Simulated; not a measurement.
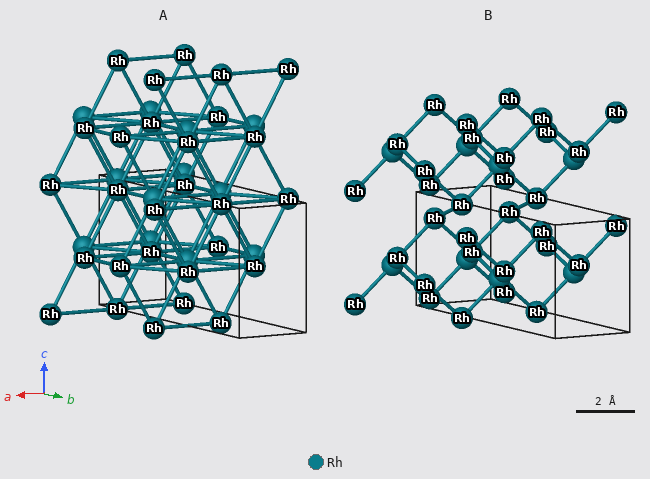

Two geometries of a crystal of Rh (built on the black phosphorus_64 type) (coarse preliminary run), drawn at one scale. One is the start of a relaxation, the other its converged end. The picture is a ball-and-stick view of the conventional cell (2 times the calculation's cell), repeated 2 × 1 × 2 with one cell outlined, seen from a free direction. Lengths and directions refer to the drawn axes.

All numbers below come from DFT PBE, scalar-relativistic, plane waves, PAW. Set-up: plane-wave cutoff 420 eV; k-point mesh 6 × 6 × 4; occupations gaussian; smearing width 0.1 eV; no spin polarisation; cell and atoms relaxed; force threshold 0.04 eV/Å; at most 70 steps.

Q: Which of the two is the end point?

A: Structure A is the relaxed one. Case: black phosphorus type (Cmce, No. 64). The energy falls by 15.985 eV per cell of the calculation in 8 accepted moves (10 points after the start). The largest force component goes from 14 to 0.00034 eV/Å. Pressure: 155.25 GPa at the start and 0.04 GPa at the end. At 2 points the geometry stayed and the basis and grid were re-selected for the new cell (energy shift of 14.1 meV per cell of the calculation at most each time). The largest moves relative to the cell, 0.50 Å, are those of Rh atoms. Cell: a 3.017 → 2.694 Å (−10.7 %), b 9.571 → 9.656 Å (+0.9 %), c 3.993 → 4.561 Å (+14.2 %). Volume +2.9 %. Among the contacts that change: Rh–Rh 1.977 → 2.649 Å, Rh–Rh 3.355 → 2.709 Å, Rh–Rh 2.009 → 2.478 Å, Rh–Rh 3.106 → 2.649 Å. New near contacts form: Rh–Rh (3.36 → 2.71 Å). Among the angles between lasting bonds that change: Rh–Rh–Rh 99.5° → 61.1°, Rh–Rh–Rh 103.4° → 90.0°. The space group (tolerance 0.01 Å) goes from Cmce (No. 64) to Fmmm (No. 69). The run took roughly 23 core-seconds on a shared host.

Limits of the set-up: the k-point mesh may be coarse for a cell with partly filled bands.
